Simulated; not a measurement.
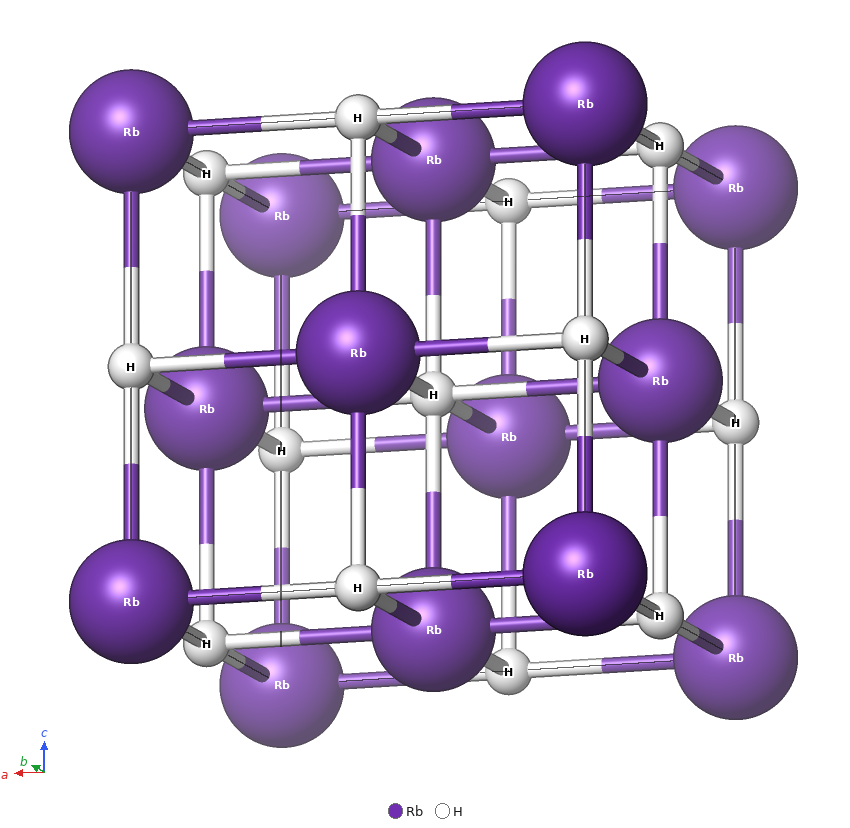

Figure: ball-and-stick view from a general direction. Thin lines show the conventional unit cell, with boundary atoms drawn in all their periodic places.

Contacts drawn as bonds: H–Rb up to 3.36 Å (cut-off distances).

Q: Determine the stoichiometry.

A: RbH. The cell holds 4 Rb, 4 H, counting shared atoms by their share.

Q: What space-group symmetry does the structure have?

A: Fm-3m (No. 225), with Rb on 4a and H on 4b.

Q: Identify the structure type.

A: Rock salt (NaCl type).

Q: What extended units do the bonds make?

A: The bonds build a three-dimensional framework.

It goes back to a structure based on an entry of the Crystallography Open Database. The picture shows the end point of a geometry optimisation with DFT PBE, scalar-relativistic, plane waves, PAW.

The PBE cell relaxation behind this (2 atoms in its input) took 10 s on one thread of Arm Neoverse V1, with a peak memory of 0.32 GiB. The host was shared, so the time is rough. The program was a development build.
